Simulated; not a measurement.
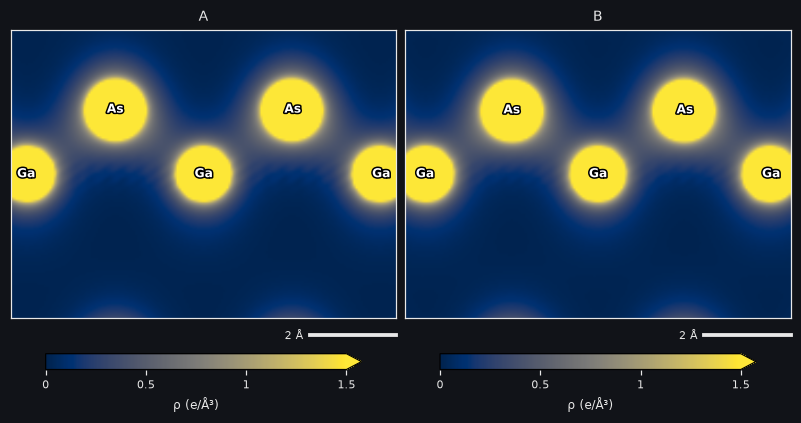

GaAs. The valence pseudo-density of two cells that differ in size and shape, on the (101̄) plane of each (indices in the axes of the calculation cell), at one length scale and on one colour scale; one has 23.9 and the other 25.5 Å³ an atom.

Theory: DFT, r2SCAN, plane waves, PAW.

The larger cell:

```
CELL_PARAMETERS angstrom
0.00000 2.99740 2.83309
2.99740 0.00000 2.83309
2.99740 2.99740 0.00000
ATOMIC_POSITIONS crystal
Ga 0.00000 0.00000 0.00000
As 0.25000 0.25000 0.25000
```

The smaller cell: a = 4.021 Å, b = 4.021 Å, c = 4.192 Å, α = 58.59°, β = 58.59°, γ = 62.82°.

> Which panel shows the smaller cell, and what does the compression change?

Panel B is the smaller cell, by 6 % in volume. From the larger cell to the smaller, the shortest Ga–As contact goes from 2.55 to 2.50 Å, and the density at its midpoint from 0.43 to 0.47 e/Å³; the pressure goes from −6 to −3.2 GPa.

Time and hardware: of two timed runs behind this (r2SCAN single point; inputs of 2 atoms), the shorter took 7.8 s of wall time and the longer 8.2 s, on 4 threads of Arm Neoverse N1. The hosts were shared with other jobs. The program was a development build.
